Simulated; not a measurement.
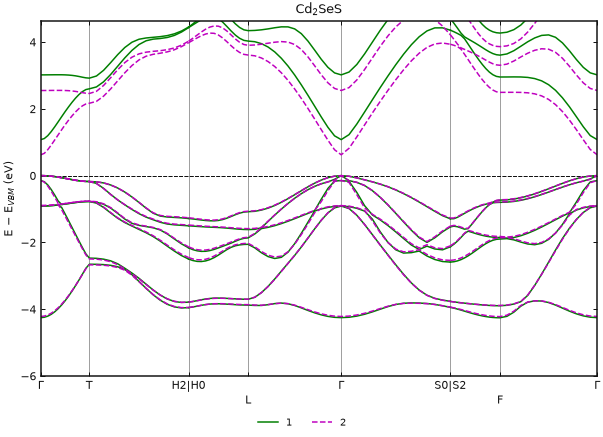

Band structures of Cd2SeS, space group R3m, 4 atoms in the cell, by two methods on the same cell. Each is counted from its own valence-band top.

Which curve is which? The methods: r2SCAN, PBE.

1 is r2SCAN; 2 is PBE. r2SCAN gives a gap of 1.08 eV along the path and PBE gives a gap of 0.62 eV along the path.

Settings. r2SCAN: DFT r2SCAN, scalar-relativistic, plane waves, PAW, no spin polarisation, 6×6×6 k mesh, 500 eV cutoff. PBE: DFT PBE, scalar-relativistic, plane waves, PAW, no spin polarisation, 6×6×6 k mesh, 420 eV cutoff.

The structure is an invented one, so it need not be a known or stable phase.

Cost: of two timed runs behind this (inputs of 4 atoms), the shorter took 48 s of wall time and the longer 71 s, on one thread of Intel Xeon 6975P-C (Granite Rapids). The hosts were shared with other jobs. The program was a development build.
